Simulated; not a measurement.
## Run report: SnO2, band-structure calculation

SnO2 (Fm-3m, 3 atoms in the cell), computed with DFT, PBE, PAW with the program's default frozen-core files, scalar-relativistic, no spin polarisation.

Its volume is 0.80 times that of the source entry. It belongs to a series of runs on one base structure; here: volume scaled by 0.8, PAW files.

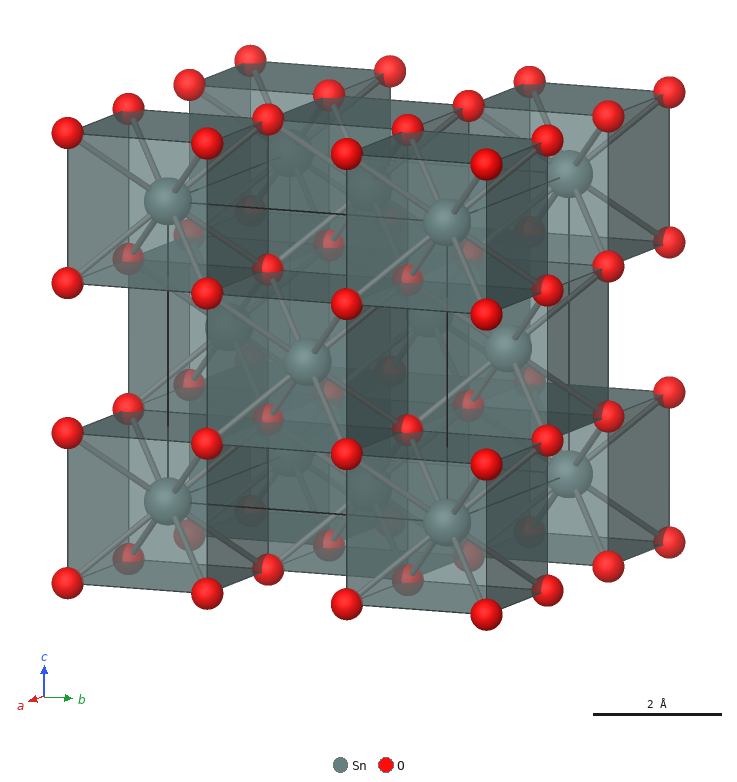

Figure 1. The structure (polyhedral view of the cell 4 times as large as that of the calculation, set on its symmetry axes, seen slightly off an axis; polyhedra are completed across the faces of the cell).

Input file
```yaml
crystal:
  lattice:
    - [0.0, 2.3872561868, 2.3872561868]
    - [2.3872561868, 0.0, 2.3872561868]
    - [2.3872561868, 2.3872561868, 0.0]
  atoms:
    - { symbol: Sn, position: [0.0, 0.0, 0.0] }
    - { symbol: O, position: [0.25, 0.25, 0.25] }
    - { symbol: O, position: [0.75, 0.75, 0.75] }
kpoints:
  mp_grid: { grid: [12, 12, 12] }
  band_path:
    path:
      - [0.0, 0.0, 0.0]
      - [0.5, 0.0, 0.5]
      - [0.625, 0.25, 0.625]
      - [0.375, 0.375, 0.75]
      - [0.0, 0.0, 0.0]
      - [0.5, 0.5, 0.5]
      - [0.5, 0.25, 0.75]
      - [0.5, 0.0, 0.5]
    npoints: 8
scf:
  occupations: { method: fermi_dirac, width: 0.08 }
hamiltonian:
  xc: pbe
  pseudopotentials: { kind: paw }
output:
  forces: true
  stress: true
  eigenvalues: true
  populations: true
  dos: { projected: true, de: 0.2, e_range: [-14, 8] }
```

Run on 1 thread of Intel Xeon @ 2.50GHz (Skylake/Cascade Lake), 32 GiB of memory available, shared host.

Run as:
```bash
dft run input.yaml --threads 1 --pin off --max-ram 3072MiB --backend cpu --events-out ev --progress --plain --runs-dir out
```

The program's output
```
Engine: dft, x86_64-unknown-linux-gnu
Pseudopotentials: kind: paw
Pseudopotential: Sn, paw, valence charge 14, recommended cutoff 420 eV (normal), Sn.paw
Pseudopotential: O, paw, valence charge 6, recommended cutoff 420 eV (normal), O.paw
Functional definition: PBE
  parameter kappa = 0.804
  parameter beta = 0.06672455060314922
  exchange = pbe_x(kappa = kappa, mu = beta*pi^2/3)
  correlation = pbe_c(beta = beta)
Crystal: 3 atoms, lattice volume = 27.210 Å³
Basis set: ecut = 420 eV, 531 PW (Γ), exchange–correlation on 48×48×48 points (8 copies of the dense FFT grid, shifted against one another)
Bands: 17, of which v1, the nominal top of the filled ones, is band 13 counted from 1 (12 counted from 0)
Symmetry: 48 space group operations
Space group: Fm-3m (ITA 225), of the structure as read, at distance tolerance 3.0e-5 Å
k-points: 72 of 1728
Non-local potential: Sn, projectors of the file, l = 0: 2, l = 1: 2, l = 2: 2, l = 3: 2
Non-local potential: O, projectors of the file, l = 0: 2, l = 1: 2, l = 2: 1
PAW form: soft (Blöchl's): semilocal exchange-correlation on the pseudo side does not see the compensation charge
PAW one-centre angular grid: Sn, 590 points (default); XC on 64 Gauss nodes
PAW one-centre angular grid: O, 110 points (default); XC on 64 Gauss nodes
Initial density: superposition of atomic densities (neutral atoms: chi_scale 0, normalization atom), corrected by the library's trained network
Initial wavefunctions: pseudopotential atomic-orbital guess
Functional: x = pbe(κ = 0.804, μ = 0.2195149727645171), c = pbe(β = 0.06672455060314922)
SCF iter   1: F=—  HF=-7157.010905 eV  |F-HF|=—  |Δ(HF+E_count)|=         —  Δρ=6.28e-3  dr2=9.47e-3  ethr=1.77e-3  ⟨swp⟩=5.2  Hψ=5702  notcnv=0
preconditioner: auto → none  [insulator: Δε(μ)=2.299 eV  Ē_g=21.791 eV  σ=0.080 eV  W_gap=1.00  n_scr=14 (ndim 8)  ℏωp=36.3 eV  f_vac=0.027  D(μ)=0.00/eV (n_scr^D=0)  ε∞_Penn≈3.8]
SCF iter   2: F=—  HF=-7157.007005 eV  |F-HF|=—  |Δ(HF+E_count)|=   3.90e-3  Δρ=2.55e-3  dr2=1.13e-3  ethr=3.64e-5  ⟨swp⟩=2.1  Hψ=2839  notcnv=0
SCF iter   3: F=—  HF=-7157.006806 eV  |F-HF|=—  |Δ(HF+E_count)|=   1.98e-4  Δρ=6.23e-4  dr2=3.94e-5  ethr=4.34e-6  ⟨swp⟩=2.0  Hψ=1696  notcnv=0
SCF iter   4: F=—  HF=-7157.006912 eV  |F-HF|=—  |Δ(HF+E_count)|=   1.06e-4  Δρ=1.96e-4  dr2=3.20e-6  ethr=1.52e-7  ⟨swp⟩=2.5  Hψ=2168  notcnv=0
iter 5 did not close the SCF: its close was put off for the readings that it lacked (scf_convergence_deferred on its scf_iter line)
SCF iter   5: F=-7157.006925 eV  HF=-7157.006925 eV  |F-HF|=8.38e-8  |Δ(HF+E_count)|=   1.28e-5  Δρ=1.59e-5  dr2=4.09e-8  ethr=1.23e-8  ⟨swp⟩=2.0  Hψ=1990  notcnv=0
SCF iter   6: F=-7157.006925 eV  HF=-7157.006925 eV  |F-HF|=1.62e-10  |Δ(HF+E_count)|=   9.92e-8  Δρ=1.33e-6  dr2=3.62e-10  ethr=1.57e-10  ⟨swp⟩=2.8  Hψ=4714  notcnv=0
SCF 1 converged in 6 iterations: F = -7157.006925 eV  dr2 = 3.62e-10
  greatest PAW one-centre occupation: 0.996 electrons in one spin orbital (limit 2), on the Sn atom at site 0 (counted from 0), in its partial waves of l = 2
NSCF: frozen V_eff on 57 k-points
SCF converged after 6 iterations
Free energy (F): -7157.006925 eV
Harris-Foulkes:  -7157.006925 eV  (|F-HF|=1.62e-10)
Internal energy: -7157.006925 eV  (E = F + TS)
E sigma→0 (E₀):  -7157.006925 eV
Entropy (-TS):   -0.000000 eV (-0.000 meV/atom)
Fermi energy:    16.608658 eV
--- Per-component energies (eV) ---
  E_band       = 73.689183
  E_kinetic    = 558.503740
  E_local      = -998.739604  (includes V_loc(G=0)·N_el)
  E_nonlocal   = 69.326713
  E_hartree    = 591.182443
  E_xc         = -531.421846
  E_vxc        = -287.594747  (∫ρ·V_xc dr)
  E_paw        = -4468.315663  (= ΣΔE_a)
  E_vpaw       = -450.177654  (= ΣTr[D̂ρ^β])
  E_aug_tail   = 0.005096  (compensation charges beyond the density's cutoff)
  E_ewald      = -2377.547803
  E_smearing   = -0.000000  (= −TS)
  E_closure    = 0.000000  (closes the sum)
  Σ components = -7157.006925   (vs F -7157.006925, Δ=0.00e0)
--- Forces (eV/Å), atoms counted from 1 ---
  atom   1  Sn    -0.00000000     0.00000000     0.00000000
  atom   2  O     -0.00000000     0.00000000     0.00000000
  atom   3  O      0.00000000    -0.00000000     0.00000000
  max |Σ_I F_I| component: 4.63e-18 eV/Å
--- Stress (GPa, compression-positive) ---
       71.228662      -0.000000      -0.000000
       -0.000000      71.228662       0.000000
       -0.000000      -0.000000      71.228662
  P = ⅓ Tr σ = 71.2287 GPa (712.287 kbar)
--- Band table (eV; the first three rows and the last of 72) ---
  k-point 0: bands = ["-6.2750", "-5.3466", "-5.3466", "-5.3466", "-4.9871", "-4.9871", "-0.8184", "11.8672", "11.8672", "11.8672", "13.5253", "13.5253", "13.5253", "17.5889", "23.0462", "23.0462", "23.0462"]
  k-point 1: bands = ["-6.1884", "-5.4058", "-5.3346", "-5.3346", "-4.9883", "-4.9883", "-0.7661", "11.5446", "11.8065", "11.8065", "13.2136", "13.4682", "13.4682", "18.1124", "22.9626", "23.2700", "23.2700"]
  k-point 2: bands = ["-6.0234", "-5.4559", "-5.3042", "-5.3042", "-4.9888", "-4.9888", "-0.6763", "10.7650", "11.6454", "11.6454", "12.5951", "13.3169", "13.3169", "19.2333", "22.8900", "23.9085", "23.9085"]
  k-point 71: bands = ["-6.0404", "-6.0404", "-5.1005", "-4.9918", "-4.9623", "-1.8380", "-1.8380", "5.8817", "7.8528", "11.5269", "11.5269", "14.7764", "15.3487", "21.4314", "24.5515", "27.0359", "27.0359"]
--- Löwdin populations: 3 sites ---
  site symbol       q [e]
     0     Sn     12.2066
     1      O      6.8270
     2      O      6.8270
  spilling = 0.005360 (of n_electrons = 26.000000)
```

File dos.tsv
```
# E-E_F[eV]	g_bin_mean(E)[states/eV]	N(E)
# format = dft-dos/2
# fermi_ev = 16.608658
# fermi_mp_grid = 12 12 12
# fermi_mp_shift = 0 0 0
# g_bin_mean(E): the states in a bin one row spacing wide, centred on E, divided by that spacing. States that the method places at a single energy (under output.dos.method: tetrahedron, those of a tetrahedron whose four corners have one energy) are counted whole in the row whose bin holds that energy (on the edge of two bins, in the lower row). The sum of g_bin_mean over a run of rows, times the row spacing, is the number of states from half a spacing under the first of them to half a spacing over the last (a plain sum, not the trapezoid rule).
-14.000000	0.000000e0	1.400000e1
-13.800000	0.000000e0	1.400000e1
-13.600000	0.000000e0	1.400000e1
-13.400000	0.000000e0	1.400000e1
-13.200000	0.000000e0	1.400000e1
-13.000000	0.000000e0	1.400000e1
-12.800000	0.000000e0	1.400000e1
-12.600000	0.000000e0	1.400000e1
-12.400000	0.000000e0	1.400000e1
-12.200000	0.000000e0	1.400000e1
-12.000000	0.000000e0	1.400000e1
-11.800000	0.000000e0	1.400000e1
-11.600000	0.000000e0	1.400000e1
-11.400000	0.000000e0	1.400000e1
-11.200000	0.000000e0	1.400000e1
-11.000000	3.119211e-2	1.400000e1
-10.800000	4.280660e-1	1.403912e1
-10.600000	7.216966e-1	1.416357e1
-10.400000	6.610733e-1	1.430236e1
-10.200000	6.412854e-1	1.443413e1
-10.000000	5.874241e-1	1.455620e1
-9.800000	5.693115e-1	1.467141e1
-9.600000	5.514579e-1	1.478378e1
-9.400000	5.171016e-1	1.489061e1
-9.200000	4.968298e-1	1.499182e1
-9.000000	4.832601e-1	1.508972e1
-8.800000	4.689763e-1	1.518488e1
-8.600000	6.636138e-1	1.528859e1
-8.400000	8.777253e-1	1.544711e1
-8.200000	1.156655e0	1.564788e1
-8.000000	1.390786e0	1.591241e1
-7.800000	1.400000e0	1.618930e1
-7.600000	1.345702e0	1.646594e1
-7.400000	1.308413e0	1.672938e1
-7.200000	1.312270e0	1.699138e1
-7.000000	1.298724e0	1.725235e1
-6.800000	1.319268e0	1.751293e1
-6.600000	1.371212e0	1.778209e1
-6.400000	1.415510e0	1.806081e1
-6.200000	1.520636e0	1.835103e1
-6.000000	1.669998e0	1.866887e1
-5.800000	2.307233e0	1.905252e1
-5.600000	1.709841e0	1.951667e1
-5.400000	8.234047e-1	1.973334e1
-5.200000	8.049596e-1	1.988417e1
-5.000000	1.192844e0	2.007447e1
-4.800000	1.299046e0	2.033808e1
-4.600000	1.185947e0	2.060306e1
-4.400000	1.000297e0	2.080372e1
-4.200000	9.467550e-1	2.100557e1
-4.000000	8.538188e-1	2.117877e1
-3.800000	1.420944e0	2.138487e1
-3.600000	1.629857e0	2.171876e1
-3.400000	1.607517e0	2.203616e1
-3.200000	1.705428e0	2.236444e1
-3.000000	1.845865e0	2.272358e1
-2.800000	1.979806e0	2.310399e1
-2.600000	2.097203e0	2.351013e1
-2.400000	2.198392e0	2.394543e1
-2.200000	2.323674e0	2.438693e1
-2.000000	2.480790e0	2.487328e1
-1.800000	2.200480e0	2.536714e1
-1.600000	1.534428e0	2.573386e1
-1.400000	6.383150e-1	2.596574e1
-1.200000	4.967086e-3	2.600000e1
-1.000000	0.000000e0	2.600000e1
-0.800000	0.000000e0	2.600000e1
-0.600000	0.000000e0	2.600000e1
-0.400000	0.000000e0	2.600000e1
-0.200000	0.000000e0	2.600000e1
0.000000	0.000000e0	2.600000e1
0.200000	0.000000e0	2.600000e1
0.400000	0.000000e0	2.600000e1
0.600000	0.000000e0	2.600000e1
0.800000	0.000000e0	2.600000e1
1.000000	2.296859e-4	2.600000e1
1.200000	4.139049e-3	2.600028e1
1.400000	1.439067e-2	2.600198e1
1.600000	2.340350e-2	2.600596e1
1.800000	3.029506e-2	2.601127e1
2.000000	3.815276e-2	2.601810e1
2.200000	4.686514e-2	2.602656e1
2.400000	5.980565e-2	2.603708e1
2.600000	7.525478e-2	2.605062e1
2.800000	8.965037e-2	2.606710e1
3.000000	1.656616e-1	2.608868e1
3.200000	3.262754e-1	2.613892e1
3.400000	4.876514e-1	2.621784e1
3.600000	6.221344e-1	2.633422e1
3.800000	6.431822e-1	2.645905e1
4.000000	7.341107e-1	2.659824e1
4.200000	7.723790e-1	2.674759e1
4.400000	8.723855e-1	2.691008e1
4.600000	1.081604e0	2.710377e1
4.800000	1.423908e0	2.735388e1
5.000000	1.511707e0	2.766687e1
5.200000	8.297947e-1	2.790118e1
5.400000	4.383643e-1	2.802934e1
5.600000	2.448557e-1	2.808099e1
5.800000	3.572729e-1	2.813891e1
6.000000	5.373602e-1	2.822786e1
6.200000	6.178538e-1	2.835081e1
6.400000	4.966329e-1	2.846128e1
6.600000	5.433748e-1	2.856046e1
6.800000	6.276913e-1	2.867949e1
7.000000	7.038288e-1	2.881027e1
7.200000	8.762983e-1	2.896648e1
7.400000	1.217705e0	2.916631e1
7.600000	1.270410e0	2.943006e1
7.800000	1.371883e0	2.969948e1
8.000000	1.162652e0	2.996609e1
```

File populations.tsv
```
# site	symbol	l	j	q
# orbitals = lowdin
# n_electrons = 26.000000
# spilling = 0.005360
0	Sn	0_5S	-	0.784398
0	Sn	1_5P	-	1.428643
0	Sn	2_4D	-	9.993544
1	O	0_2S	-	1.722221
1	O	1_2P	-	5.104802
2	O	0_2S	-	1.722221
2	O	1_2P	-	5.104802
```

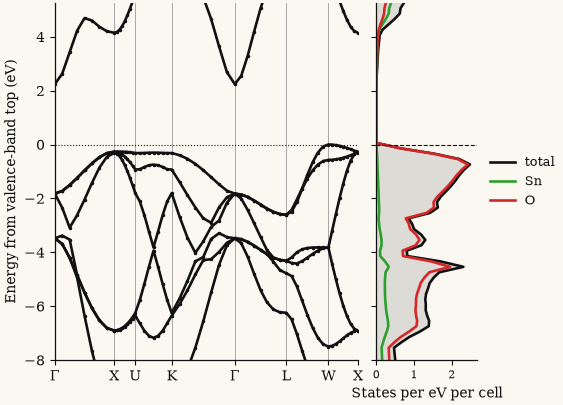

Figure 2. Band structure along Γ–X–U–K–Γ–L–W–X and density of states (projected on Löwdin-orthogonalised atomic shells), with energies from the valence-band top. There is a gap of 2.24 eV on this path, indirect, from W to Γ.

Results in brief

- outcome: converged
- space group (tolerance 0.01 Å): Fm-3m (225)
- electrons treated: 26
- free energy: −7157.0069 eV
- Fermi energy: 16.609 eV
- pressure: 71.23 GPa
- electronic character: gap of 2.24 eV
- largest force (length of the vector): under 0.001 eV/Å
- wall time: 3.3 s
- peak memory: 0.38 GiB

Remarks

The cell is under a pressure of 71 GPa at this level, so it is not at its volume of zero pressure.
